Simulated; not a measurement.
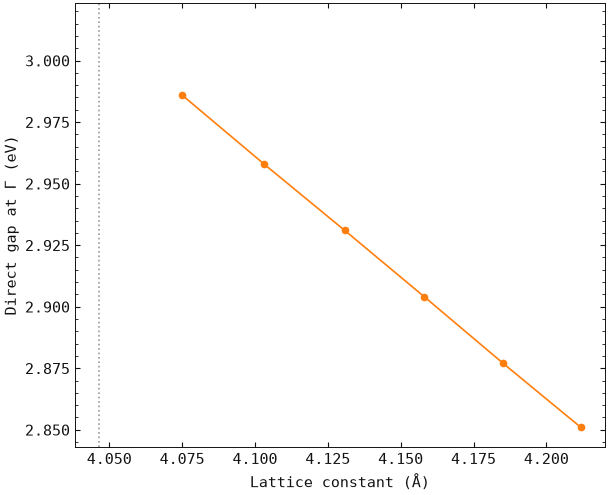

Direct gap at Γ. One run is left out (dotted line).

System: Si3N4, space group P-43m (No. 215), 7 atoms in the cell. The cell is scaled at fixed shape and fractional positions. PBE, built-in PAW, no spin polarisation, no spin-orbit coupling, 7×7×7 k mesh, 420 eV cutoff.

```csv
cell,Γ (eV)
a = 4.075 Å,2.99
a = 4.103 Å,2.96
a = 4.131 Å,2.93
a = 4.158 Å,2.90
a = 4.185 Å,2.88
a = 4.212 Å,2.85
```

**Estimate the values at a = 4.046 Å.**

A fit through the other points against the logarithm of the volume gives 3.01 eV at Γ (a straight line). The run itself gives 3.01 eV, within 0.01 eV of the estimate.

**What is the deformation potential dE/d ln V?**

A straight line against ln V has a slope of −1.4 eV at Γ.

The smallest gap over all k points computed is 2.82, 2.80, 2.77, 2.75, 2.72, 2.70 and 2.68 eV in turn; it lies up to 0.19 eV under the lowest value plotted. LDA, GGA and most meta-GGA functionals understate gaps. The usual form of Si3N4 is hexagonal (α or β). A mesh with an odd division misses points of the zone boundary, where a smaller gap can lie.

Cost: 7 timed runs behind this (PBE single point; inputs of 7 atoms) took 1.1 to 1.9 s of wall time each (median 1.6 s), on 4 threads of Arm Neoverse V1. Launch command: `dft run input.yaml --threads 4 --pin off --max-ram 11264MiB --backend cpu --events-out ev --progress --plain --runs-dir out`. The hosts were shared, so the times are rough. The program was a development build.
